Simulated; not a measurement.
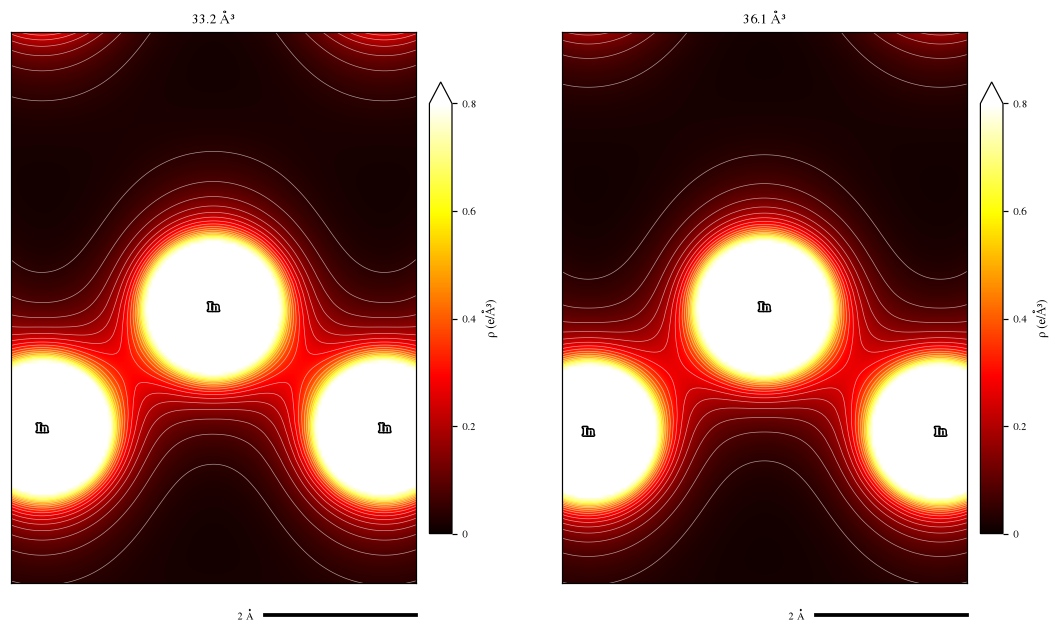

In. The valence pseudo-density of cells scaled evenly to different volumes (given per atom above each panel), on the (101̄) plane of each (indices in the axes of the cell below), at one length scale and on one colour scale.

A generated structure, not necessarily the stable one.

Theory: DFT, r2SCAN, plane waves (500 eV) with PAW, scalar-relativistic.

Core electrons are frozen (PAW), and the valence fields are smoothed inside the atomic spheres.

The largest cell:

```
CELL_PARAMETERS angstrom
0.00000 3.30609 3.30609
3.30609 0.00000 3.30609
3.30609 3.30609 0.00000
ATOMIC_POSITIONS crystal
In 0.12500 0.12500 0.12500
In 0.87500 0.87500 0.87500
```

| volume (Å³/atom) | In–In contact in the plane (Å) | ρ at its midpoint (e/Å³) | 
| --- | --- | --- |
| 33.25 | 2.785 | 0.300 | 
| 34.69 | 2.824 | ? | 
| 36.14 | 2.863 | 0.268 | 

### What values belong in the row with question marks?

Over the known rows ln ρ falls by 1.45 per Å of In–In distance (the line through the two), which gives 0.284 e/Å³ at 2.824 Å; the calculation gives 0.284 e/Å³.

Run times: 3 timed runs behind this (inputs of 2 atoms) needed 12 to 27 s of wall time each, on one thread of Intel Xeon Platinum 8259CL (Skylake/Cascade Lake). Launch command: `dft run input.yaml --threads 1 --pin off --max-ram 3584MiB --backend cpu --events-out ev --progress --plain --runs-dir out`. The hosts were shared with other jobs. The program was a development build.
